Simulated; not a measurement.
Au: geometry relaxation

Au (Fm-3m, 1 atom in the cell), computed with DFT, RPBE, plane waves, PAW, no spin polarisation.

The structure was built on a prototype by a generator; it need not be a known phase. Figures and captions count atoms from 1; the log counts them from 0 in places.

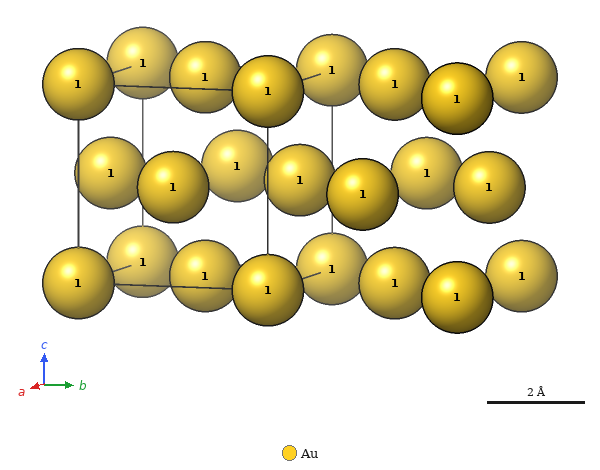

**Figure 1.** The structure as given in the input (spheres-only view of the cell 4 times as large as that of the calculation, set on its symmetry axes, repeated 1 × 2 × 1, seen slightly off an axis; atoms are numbered from 1 in the order of the input).

The input:
```yaml
crystal:
  lattice:
    - [0.0, 2.0782718017, 2.0782718017]
    - [2.0782718017, 0.0, 2.0782718017]
    - [2.0782718017, 2.0782718017, 0.0]
  atoms:
    - { symbol: Au, position: [0.0, 0.0, 0.0] }
kpoints:
  mp_grid: { grid: [18, 18, 18] }
scf:
  occupations: { method: fermi_dirac, width: 0.05 }
hamiltonian:
  xc: rpbe
  pseudopotentials: { kind: paw }
output:
  forces: true
  stress: true
relax:
  f_tol: 0.005
  max_steps: 40
  cell: {}
```

Run as:
```bash
dft run input.yaml --threads 2 --pin off --max-ram 4096MiB --backend cpu --events-out ev --progress --plain --runs-dir out
```

The program's output:
```
Engine: dft, x86_64-unknown-linux-gnu
Pseudopotentials: kind: paw
Pseudopotential: Au, paw, valence charge 19, recommended cutoff 420 eV (normal), Au.paw
Functional definition: RPBE
  parameter kappa = 0.804
  parameter beta = 0.06672455060314922
  exchange = rpbe_x(kappa = kappa, mu = beta*pi^2/3)
  correlation = pbe_c(beta = beta)
Crystal: 1 atoms, lattice volume = 17.953 Å³
Basis set: ecut = 420 eV, 339 PW (Γ), exchange–correlation on 40×40×40 points (8 copies of the dense FFT grid, shifted against one another)
Bands: 14, of which v1, the nominal top of the filled ones, is band 10 counted from 1 (9 counted from 0)
Symmetry: 48 space group operations
Space group: Fm-3m (ITA 225), of the structure as read, at distance tolerance 2.6e-5 Å
k-points: 195 of 5832
Non-local potential: Au, projectors of the file, l = 0: 3, l = 1: 2, l = 2: 2, l = 3: 1
PAW form: soft (Blöchl's): semilocal exchange-correlation on the pseudo side does not see the compensation charge
PAW frozen core: Au, regenerated for the run's functional, and the local potential with it (the file was generated under x = pbe(κ = 0.804, μ = 0.2195149727645171), c = pbe(β = 0.06672455060314922))
PAW one-centre angular grid: Au, 590 points (default); XC on 64 Gauss nodes
Initial density: superposition of atomic densities (neutral atoms: chi_scale 0, normalization atom), corrected by the library's trained network
Initial wavefunctions: pseudopotential atomic-orbital guess
Functional: x = rpbe, c = pbe(β = 0.06672455060314922)
SCF iter   1: F=—  HF=-13163.475649 eV  |F-HF|=—  |Δ(HF+E_count)|=         —  Δρ=4.01e-3  dr2=2.63e-3  ethr=1.77e-3  ⟨swp⟩=4.8  Hψ=13952  notcnv=0
preconditioner: auto → none  [metal: Δε(μ)=0.048 eV  Ē_g=15.563 eV  σ=0.050 eV  W_gap=0.23  n_scr=8 (ndim 8)  ℏωp=29.1 eV  f_vac=0.000  D(μ)=0.25/eV (n_scr^D=0)  sad-step TF]
SCF iter   2: F=—  HF=-13163.475429 eV  |F-HF|=—  |Δ(HF+E_count)|=   2.21e-4  Δρ=1.72e-3  dr2=4.31e-4  ethr=1.38e-5  ⟨swp⟩=1.4  Hψ=4528  notcnv=0
SCF iter   3: F=—  HF=-13163.475422 eV  |F-HF|=—  |Δ(HF+E_count)|=   6.11e-6  Δρ=2.99e-4  dr2=4.78e-6  ethr=2.27e-6  ⟨swp⟩=2.0  Hψ=3738  notcnv=0
SCF iter   4: F=—  HF=-13163.475431 eV  |F-HF|=—  |Δ(HF+E_count)|=   8.75e-6  Δρ=3.27e-5  dr2=7.67e-8  ethr=2.52e-8  ⟨swp⟩=2.1  Hψ=4255  notcnv=0
iter 5 did not close the SCF: its close was put off for the readings that it lacked (scf_convergence_deferred on its scf_iter line)
SCF iter   5: F=-13163.475431 eV  HF=-13163.475431 eV  |F-HF|=7.91e-10  |Δ(HF+E_count)|=   1.58e-7  Δρ=2.57e-6  dr2=3.97e-10  ethr=4.04e-10  ⟨swp⟩=2.0  Hψ=4542  notcnv=0
SCF iter   6: F=-13163.475431 eV  HF=-13163.475431 eV  |F-HF|=9.09e-12  |Δ(HF+E_count)|=  9.55e-10  Δρ=3.80e-7  dr2=2.34e-11  ethr=2.09e-12  ⟨swp⟩=1.0  Hψ=7277  notcnv=0
SCF 1 converged in 6 iterations: F = -13163.475431 eV  dr2 = 2.34e-11
  greatest PAW one-centre occupation: 1.000 electrons in one spin orbital (limit 2), on the Au atom at site 0 (counted from 0), in its partial waves of l = 0
relax step   1: F+E_penalty+E_count = -13163.47543135 eV  Δ(F+E_penalty+E_count) = +0.000e0 eV  max|allowed force component| = 0.000e0 eV/Å  Δτ_max = 0.0000 Å  P = +3.989 GPa  Ω = 17.953 Å³  (6 SCF iters, dr2 threshold 1.00e-7 eV, accepted)
Crystal: 1 atoms, lattice volume = 19.358 Å³
Initial density: handed on by an earlier stage of this run
Initial wavefunctions: those handed on with the density
iter 1 solved again at ethr=3.14e-5 eV; its pass at ethr=3.10e-3 eV (dr2=5.97e-3 eV) is discarded
SCF iter   1: F=—  HF=-13163.469394 eV  |F-HF|=—  |Δ(HF+E_count)|=         —  Δρ=5.20e-3  dr2=6.20e-3  ethr=3.14e-5  ⟨swp⟩=1.0  Hψ=19928  notcnv=0
preconditioner: auto → none  [metal: Δε(μ)=0.076 eV  Ē_g=14.836 eV  σ=0.050 eV  W_gap=0.36  n_scr=8 (ndim 8)  ℏωp=28.0 eV  f_vac=0.000  D(μ)=0.29/eV (n_scr^D=0)]
SCF iter   2: F=—  HF=-13163.467973 eV  |F-HF|=—  |Δ(HF+E_count)|=   1.42e-3  Δρ=2.41e-3  dr2=5.44e-4  ethr=3.14e-5  ⟨swp⟩=2.0  Hψ=4291  notcnv=0
SCF iter   3: F=—  HF=-13163.467821 eV  |F-HF|=—  |Δ(HF+E_count)|=   1.52e-4  Δρ=9.18e-4  dr2=8.62e-5  ethr=2.86e-6  ⟨swp⟩=2.6  Hψ=4433  notcnv=0
SCF iter   4: F=—  HF=-13163.467832 eV  |F-HF|=—  |Δ(HF+E_count)|=   1.05e-5  Δρ=1.67e-4  dr2=2.35e-6  ethr=4.54e-7  ⟨swp⟩=2.0  Hψ=4593  notcnv=0
SCF iter   5: F=-13163.467833 eV  HF=-13163.467833 eV  |F-HF|=4.36e-9  |Δ(HF+E_count)|=   1.02e-6  Δρ=1.10e-5  dr2=1.31e-8  ethr=5.26e-10  ⟨swp⟩=2.3  Hψ=10118  notcnv=0
SCF 2 converged in 5 iterations: F = -13163.467833 eV  dr2 = 1.31e-8
relax step   2: F+E_penalty+E_count = -13163.46783268 eV  Δ(F+E_penalty+E_count) = +7.599e-3 eV  max|allowed force component| = 0.000e0 eV/Å  Δτ_max = 0.0000 Å  P = -4.799 GPa  Ω = 19.358 Å³  energy of the carried Pulay correction = -4.440e-4 eV  (5 SCF iters, dr2 threshold 1.00e-7 eV, rejected (line search))
Crystal: 1 atoms, lattice volume = 18.565 Å³
iter 1 solved again at ethr=1.21e-5 eV; its pass at ethr=3.10e-3 eV (dr2=2.29e-3 eV) is discarded
SCF iter   1: F=—  HF=-13163.482153 eV  |F-HF|=—  |Δ(HF+E_count)|=         —  Δρ=2.93e-3  dr2=1.84e-3  ethr=1.21e-5  ⟨swp⟩=1.0  Hψ=18944  notcnv=0
preconditioner: auto → none  [metal: Δε(μ)=0.063 eV  Ē_g=15.182 eV  σ=0.050 eV  W_gap=0.30  n_scr=8 (ndim 8)  ℏωp=28.6 eV  f_vac=0.000  D(μ)=0.25/eV (n_scr^D=0)]
SCF iter   2: F=—  HF=-13163.481710 eV  |F-HF|=—  |Δ(HF+E_count)|=   4.43e-4  Δρ=1.28e-3  dr2=1.41e-4  ethr=9.70e-6  ⟨swp⟩=2.0  Hψ=3706  notcnv=0
SCF iter   3: F=—  HF=-13163.481666 eV  |F-HF|=—  |Δ(HF+E_count)|=   4.32e-5  Δρ=4.94e-4  dr2=2.28e-5  ethr=7.41e-7  ⟨swp⟩=2.7  Hψ=4455  notcnv=0
SCF iter   4: F=—  HF=-13163.481665 eV  |F-HF|=—  |Δ(HF+E_count)|=   1.26e-6  Δρ=8.67e-5  dr2=5.88e-7  ethr=1.20e-7  ⟨swp⟩=2.0  Hψ=4533  notcnv=0
SCF iter   5: F=—  HF=-13163.481665 eV  |F-HF|=—  |Δ(HF+E_count)|=   4.65e-7  Δρ=6.20e-6  dr2=3.14e-9  ethr=3.10e-9  ⟨swp⟩=2.3  Hψ=4649  notcnv=0
SCF iter   6: F=—  HF=-13163.481665 eV  |F-HF|=—  |Δ(HF+E_count)|=   1.30e-9  Δρ=5.08e-7  dr2=1.23e-11  ethr=1.65e-11  ⟨swp⟩=2.5  Hψ=4679  notcnv=0
SCF iter   7: F=-13163.481665 eV  HF=-13163.481665 eV  |F-HF|=3.64e-12  |Δ(HF+E_count)|=  2.00e-11  Δρ=2.44e-8  dr2=8.16e-14  ethr=1.00e-12  ⟨swp⟩=5.0  Hψ=9978  notcnv=0
SCF 3 converged in 7 iterations: F = -13163.481665 eV  dr2 = 8.16e-14
relax step   3: F+E_penalty+E_count = -13163.48166475 eV  Δ(F+E_penalty+E_count) = -6.233e-3 eV  max|allowed force component| = 0.000e0 eV/Å  Δτ_max = 0.0000 Å  P = -0.447 GPa  Ω = 18.565 Å³  energy of the carried Pulay correction = -1.974e-4 eV  (7 SCF iters, accepted)
Crystal: 1 atoms, lattice volume = 18.501 Å³
iter 1 solved again at ethr=3.69e-8 eV; its pass at ethr=3.10e-3 eV (dr2=7.00e-6 eV) is discarded
SCF iter   1: F=—  HF=-13163.481783 eV  |F-HF|=—  |Δ(HF+E_count)|=         —  Δρ=2.32e-4  dr2=1.14e-5  ethr=3.69e-8  ⟨swp⟩=2.1  Hψ=18117  notcnv=0
preconditioner: auto → none  [metal: Δε(μ)=0.064 eV  Ē_g=15.235 eV  σ=0.050 eV  W_gap=0.31  n_scr=8 (ndim 8)  ℏωp=28.6 eV  f_vac=0.000  D(μ)=0.25/eV (n_scr^D=0)]
SCF iter   2: F=—  HF=-13163.481781 eV  |F-HF|=—  |Δ(HF+E_count)|=   2.74e-6  Δρ=1.03e-4  dr2=8.99e-7  ethr=3.69e-8  ⟨swp⟩=2.1  Hψ=3843  notcnv=0
SCF iter   3: F=—  HF=-13163.481780 eV  |F-HF|=—  |Δ(HF+E_count)|=   2.38e-7  Δρ=4.03e-5  dr2=1.52e-7  ethr=5.26e-10  ⟨swp⟩=4.0  Hψ=8301  notcnv=0
SCF iter   4: F=-13163.481780 eV  HF=-13163.481780 eV  |F-HF|=1.31e-9  |Δ(HF+E_count)|=   3.61e-9  Δρ=7.91e-6  dr2=4.98e-9  ethr=5.26e-10  ⟨swp⟩=3.0  Hψ=7240  notcnv=0
SCF 4 converged in 4 iterations: F = -13163.481780 eV  dr2 = 4.98e-9
relax step   4: F+E_penalty+E_count = -13163.48178039 eV  Δ(F+E_penalty+E_count) = -1.156e-4 eV  max|allowed force component| = 0.000e0 eV/Å  Δτ_max = 0.0000 Å  P = -0.034 GPa  Ω = 18.501 Å³  energy of the carried Pulay correction = -1.773e-4 eV  (4 SCF iters, dr2 threshold 1.00e-7 eV, accepted)
Initial wavefunctions: pseudopotential atomic-orbital guess (no wavefunctions were taken with the density)
iter 1 solved again at ethr=4.54e-9 eV; its pass at ethr=3.10e-3 eV (dr2=8.63e-7 eV) is discarded
SCF iter   1: F=—  HF=-13163.481773 eV  |F-HF|=—  |Δ(HF+E_count)|=         —  Δρ=4.54e-4  dr2=9.21e-7  ethr=4.54e-9  ⟨swp⟩=3.4  Hψ=21978  notcnv=0
preconditioner: auto → none  [metal: Δε(μ)=0.065 eV  Ē_g=15.236 eV  σ=0.050 eV  W_gap=0.31  n_scr=8 (ndim 8)  ℏωp=28.6 eV  f_vac=0.000  D(μ)=0.25/eV (n_scr^D=0)]
SCF iter   2: F=—  HF=-13163.481907 eV  |F-HF|=—  |Δ(HF+E_count)|=   1.34e-4  Δρ=2.27e-4  dr2=2.23e-7  ethr=4.54e-9  ⟨swp⟩=1.0  Hψ=2730  notcnv=0
SCF iter   3: F=—  HF=-13163.481951 eV  |F-HF|=—  |Δ(HF+E_count)|=   4.45e-5  Δρ=9.92e-6  dr2=1.08e-8  ethr=1.17e-9  ⟨swp⟩=1.7  Hψ=3116  notcnv=0
SCF iter   4: F=—  HF=-13163.481951 eV  |F-HF|=—  |Δ(HF+E_count)|=   3.46e-8  Δρ=2.35e-6  dr2=2.86e-10  ethr=5.66e-11  ⟨swp⟩=2.4  Hψ=4147  notcnv=0
SCF iter   5: F=-13163.481951 eV  HF=-13163.481951 eV  |F-HF|=1.09e-11  |Δ(HF+E_count)|=   2.08e-9  Δρ=2.90e-7  dr2=7.87e-12  ethr=1.00e-12  ⟨swp⟩=3.9  Hψ=11867  notcnv=0
SCF 5 converged in 5 iterations: F = -13163.481951 eV  dr2 = 7.87e-12
relax step   5: F+E_penalty+E_count = -13163.48195121 eV  Δ(F+E_penalty+E_count) = -1.708e-4 eV  max|allowed force component| = 0.000e0 eV/Å  Δτ_max = 0.0000 Å  P = -0.039 GPa  Ω = 18.501 Å³  stress off target by 3.92e-2 GPa  SCF on the basis re-selected at this cell (its energy is not comparable with the rows above)  (5 SCF iters)
```

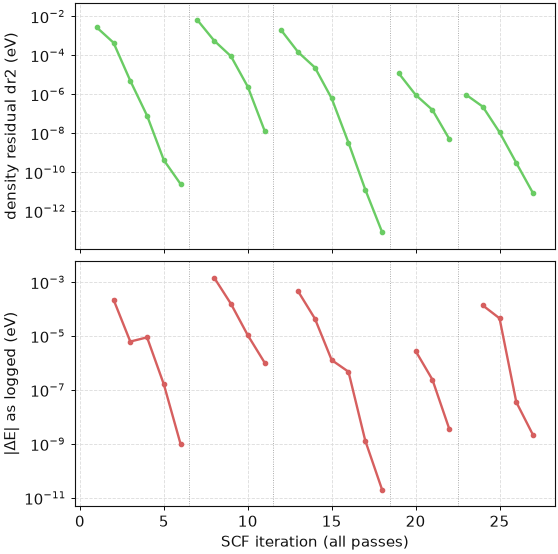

**Figure 2.** Convergence of the self-consistent field: density residual dr2 and size of the energy change against the SCF iteration. The dotted lines part the SCF passes of the relaxation: geometry steps, rejected trials and re-solves on a re-selected basis. The 5 passes take 4 to 7 iterations each, 27 in all.

```
basis re-selected at this cell: Δ(F+E_penalty+E_count) = -1.708e-4 eV, ΔP = -0.005 GPa vs the last step (what re-selecting the basis moved, of the pressure what is left beyond the Pulay correction that the steps carried, after the strain that the cell walked since its last selection, with what the two solves' SCF thresholds leave and, on support functions, any second-order correction that the steps lacked; it is no measure of the basis error at this ecutwfc). This SCF's stress stands 3.92e-2 GPa from its target on what of the cell is left free (relax.cell.stress_tol is 5.00e-2 GPa) and its largest allowed force component is 0.00e0 eV/Å (relax.f_tol is 5.00e-3 eV/Å): within both
SCF converged after 5 iterations
Free energy (F): -13163.481951 eV
Harris-Foulkes:  -13163.481951 eV  (|F-HF|=1.09e-11)
Internal energy: -13163.479841 eV  (E = F + TS)
E sigma→0 (E₀):  -13163.480896 eV
Entropy (-TS):   -0.002110 eV (-2.110 meV/atom)
Fermi energy:    18.528090 eV
--- Per-component energies (eV) ---
  E_band       = -239.660502
  E_kinetic    = 603.854600
  E_local      = -1826.423513  (includes V_loc(G=0)·N_el)
  E_nonlocal   = 73.859246
  E_hartree    = 772.240200
  E_xc         = -227.687101
  E_vxc        = -274.336238  (∫ρ·V_xc dr)
  E_paw        = -9720.914573  (= ΣΔE_a)
  E_vpaw       = -361.096532  (= ΣTr[D̂ρ^β])
  E_aug_tail   = 0.001434  (compensation charges beyond the density's cutoff)
  E_ewald      = -2838.362928
  E_core_change = -0.047204  (= ΣΔE_core)
  E_smearing   = -0.002110  (= −TS)
  E_closure    = 0.000000  (closes the sum)
  Σ components = -13163.481951   (vs F -13163.481951, Δ=0.00e0)
--- Forces (eV/Å), atoms counted from 1 ---
  atom   1  Au    -0.00000000     0.00000000    -0.00000000
  max |Σ_I F_I| component: 3.08e-32 eV/Å
--- Stress (GPa, compression-positive) ---
       -0.039188      -0.000000      -0.000000
       -0.000000      -0.039188      -0.000000
       -0.000000      -0.000000      -0.039188
  P = ⅓ Tr σ = -0.0392 GPa (-0.392 kbar)
--- Relaxed structure (4 steps of the walk, 3 accepted, 1 SCFs on fresh bases) ---
  F+E_penalty+E_count = -13163.48195121 eV   max|allowed force component| = 0.000e0 eV/Å   (the final SCF, on the basis selected at the relaxed cell)
  cell:  # Å, volume = 18.5013 Å³
    - [-2.2610713395974184e-34, 2.0992171217373556, 2.0992171217373556]
    - [2.0992171217373556, 5.254602408923578e-35, 2.0992171217373556]
    - [2.0992171217373556, 2.0992171217373556, -4.315143190358454e-34]
  atoms:
    - { symbol: Au, position: [0.0, 0.0, 0.0] }
```

Trajectory as extended XYZ (Å, eV, eV/Å), 5 frames, from step=1 to step=5:
```
1
Lattice="0.0000 2.0783 2.0783 2.0783 0.0000 2.0783 2.0783 2.0783 0.0000" Properties=species:S:1:pos:R:3:forces:R:3 step=1 energy=-13163.47543 pressure_GPa=3.99
Au    0.0000    0.0000    0.0000    0.0000   0.0000   0.0000
1
Lattice="0.0000 2.1311 2.1311 2.1311 0.0000 2.1311 2.1311 2.1311 0.0000" Properties=species:S:1:pos:R:3:forces:R:3 step=2 energy=-13163.46783 pressure_GPa=-4.80 accepted=F
Au    0.0000    0.0000    0.0000    0.0000   0.0000   0.0000
1
Lattice="0.0000 2.1016 2.1016 2.1016 0.0000 2.1016 2.1016 2.1016 0.0000" Properties=species:S:1:pos:R:3:forces:R:3 step=3 energy=-13163.48166 pressure_GPa=-0.45
Au    0.0000    0.0000    0.0000    0.0000   0.0000   0.0000
1
Lattice="0.0000 2.0992 2.0992 2.0992 0.0000 2.0992 2.0992 2.0992 0.0000" Properties=species:S:1:pos:R:3:forces:R:3 step=4 energy=-13163.48178 pressure_GPa=-0.03
Au    0.0000    0.0000    0.0000    0.0000   0.0000   0.0000
1
Lattice="0.0000 2.0992 2.0992 2.0992 0.0000 2.0992 2.0992 2.0992 0.0000" Properties=species:S:1:pos:R:3:forces:R:3 step=5 energy=-13163.48195 pressure_GPa=-0.04
Au    0.0000    0.0000    0.0000    0.0000   0.0000   0.0000
```

Results in brief:

```tsv
quantity	value
outcome	converged
space group (tolerance 0.01 Å)	Fm-3m (225)
electrons treated	19
free energy	−13163.4820 eV
Fermi energy	18.528 eV
pressure	−0.04 GPa
final volume	18.50 Å³
largest force (length of the vector) at the end	under 0.001 eV/Å
final cell	a = 2.969 Å, b = 2.969 Å, c = 2.969 Å, α = 60.00°, β = 60.00°, γ = 60.00°
hardware	2 threads of Intel Xeon (Granite Rapids), 32 GiB of memory available, shared host
wall time	3 s (CPU time 5.5 s)
peak memory	0.37 GiB
```

Remarks:

Settings noted for this run: hamiltonian.xc = "rpbe". Spin–orbit coupling is left out, which matters for Au.
